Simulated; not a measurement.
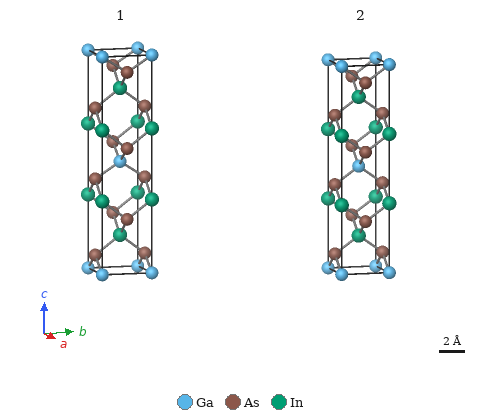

Two geometries of a crystal of In2GaAs3 (a generated structure, set up in I-4m2), drawn at one scale. One is the start of a relaxation, the other its converged end. A ball-and-stick model of the conventional cell (2 times the calculation's cell), seen slightly off an axis. Lengths and directions refer to the drawn axes.

All numbers below come from an electronic-structure code, DFT, PBE, plane waves, PAW. (plane-wave cutoff 420 eV; k-point mesh 8 × 8 × 8; occupations fermi dirac; smearing width 0.02 eV; no spin polarisation; cell and atoms relaxed; force threshold 0.005 eV/Å)

Question: Which one is relaxed?

Answer: Structure 1 is the relaxed one. The largest moves relative to the cell, 0.15 Å, are those of As atoms. Largest moves by element: As 0.15 Å, In 0.07 Å. Ga stays in place. The drawn cell changes as follows: a = b 4.096 → 4.266 Å (+4.2 %), c 17.378 → 18.192 Å (+4.7 %); the volume changes by +13.6 %. Near-neighbour distances that change, for instance: As–In 2.508 → 2.657 Å, As–Ga 2.508 → 2.534 Å. Bond angles that change, for instance: As–Ga–As 109.5° → 114.7°, Ga–As–Ga 109.5° → 114.7°, As–In–As 109.5° → 106.4°. The space group stays I-4m2 (No. 119). The energy falls by 122 meV per atom in 3 accepted moves (4 points after the start). The largest force component goes from 1.6 to 0.0029 eV/Å. Pressure: 9.67 GPa at the start and −0.04 GPa at the end. The SCF was repeated once at an unchanged geometry on a basis and grid sized afresh for the cell, which shifted the energy by 0.8 meV per atom at most. Cost: 48 s on 4 threads of Intel(R) Xeon(R) Platinum 8259CL CPU @ 2.50GHz (Skylake/Cascade Lake) (shared host), peak memory 0.8 GiB.
